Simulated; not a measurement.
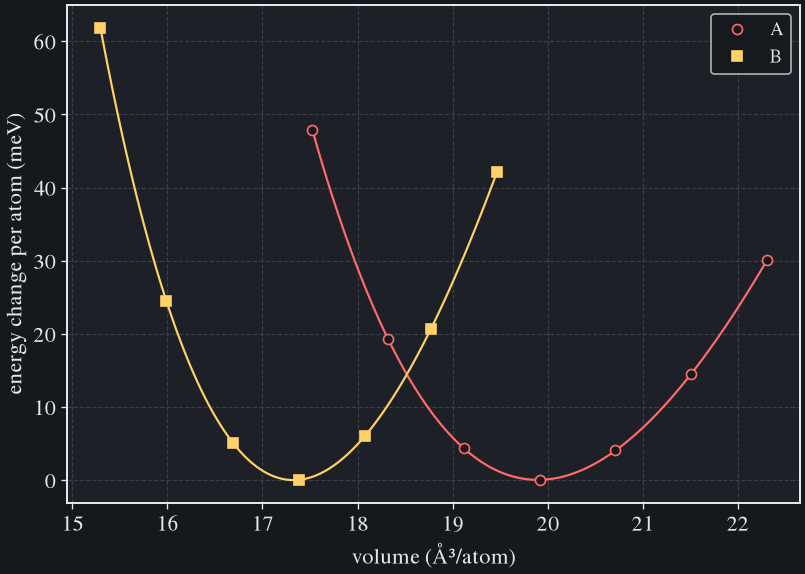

The figure compares two calculations of the energy against volume, each curve from its own zero. The first is for Ga, space group Im-3m (No. 229).

The cell holds 1 atom.

Computed with an electronic-structure code: plane-wave DFT, scalar-relativistic PAW made under PBE with cores redone for the functional, no dispersion; the given relaxed cell is scaled uniformly, energy at zero smearing counts from the unscaled cell, pressure at the given Fermi-Dirac smearing is positive in compression. Level: RPBE, no spin polarisation.

wave cutoff 420 eV; smearing width 0.1 eV; k mesh 15×15×15.

In the second, the level changes from RPBE to LDA, each curve being scaled from that level's own relaxed cell.

### Which of A and B is the second calculation, and what did the change do?

B. The equilibrium volume falls from 19.90 to 17.33 Å³/atom (−13 %) and the bulk modulus rises from 41.7 to 64.7 GPa (+55 %). As usual, the local density approximation binds more tightly than this gradient-corrected functional.

V0 and the bulk modulus come from third-order Birch–Murnaghan fits.

Run times: 14 timed runs behind this took 0.62 to 1.5 s of wall time each (median 0.8 s), on 2 threads of Arm Neoverse V1 or Arm Neoverse V2. The hosts were shared with other jobs. The program was a development build.
